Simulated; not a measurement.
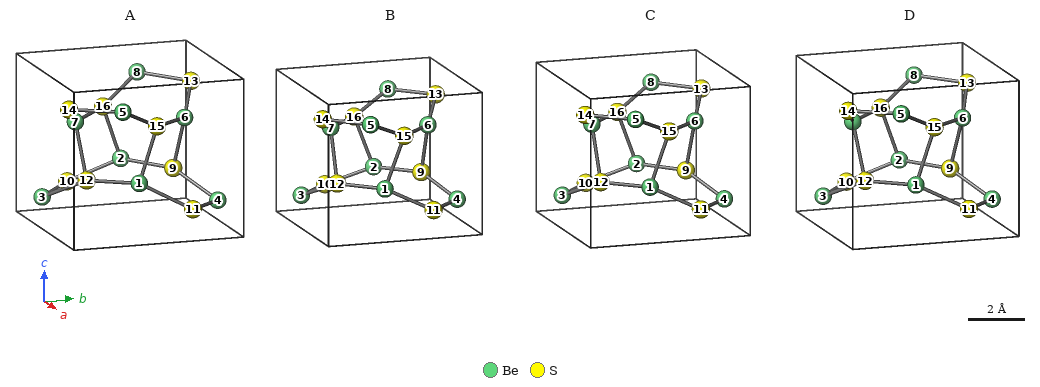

4 geometries from one relaxation of a crystal of BeS (a generated structure, set up in P-42_1c) (coarse preliminary run), in shuffled order. A ball-and-stick model of the cell of the calculation, seen slightly off an axis.

Theory: DFT PBE, scalar-relativistic, plane waves, PAW. Settings: plane-wave cutoff 420 eV; k-point mesh 4 × 4 × 4; occupations gaussian; smearing width 0.1 eV; no spin polarisation; cell and atoms relaxed; force threshold 0.04 eV/Å; at most 70 steps.

Order the frames from highest to lowest energy.

Answer. B, C, D, A. They are steps 0, 1, 2, 7, at +567 meV per atom, +195 meV per atom, +23.0 meV per atom relative to the last. The energy falls by 567 meV per atom in 5 accepted moves (7 points after the start). The largest force component goes from 3.2 to 0.009 eV/Å. The pressure goes from 49.92 to 0.19 GPa. The line search rejected the trial step at point 4 of the run, counted from 0. The SCF was repeated once at an unchanged geometry on a basis and grid sized afresh for the cell, which shifted the energy by 1.8 meV per atom at most. The largest moves relative to the cell, 0.16 Å, are those of 8 atoms (Be1, Be2, Be3, Be4 and others). Be8 goes roughly along [−2 −2 3]. Largest moves by element: Be 0.16 Å, S 0.12 Å. Cell: a = b 5.821 → 6.428 Å (+10.4 %), c 5.231 → 5.815 Å (+11.2 %). Volume +35.6 %. Among the contacts that change: S10–S11 2.497 → 2.986 Å, S10–S16 2.866 → 3.241 Å, Be1–S10 1.905 → 2.204 Å, Be1–S11 1.905 → 2.132 Å. Among the angles between lasting bonds that change: Be1–S11–Be2 81.9° → 73.1°, S11–Be2–S16 120.4° → 128.2°, S9–Be2–S10 152.4° → 145.3°. The space group stays P-42_1c (No. 114).

Timing: the PBE cell relaxation behind this (16 atoms in its input) needed 2.2 min (wall time) on one thread of Arm Neoverse V1, with a peak memory of 0.47 GiB. The command was `dft run input.yaml --threads 1 --pin off --max-ram 2560MiB --backend cpu --events-out ev --progress --plain --runs-dir out`. The host was shared, so the time is rough. The program was a development build.
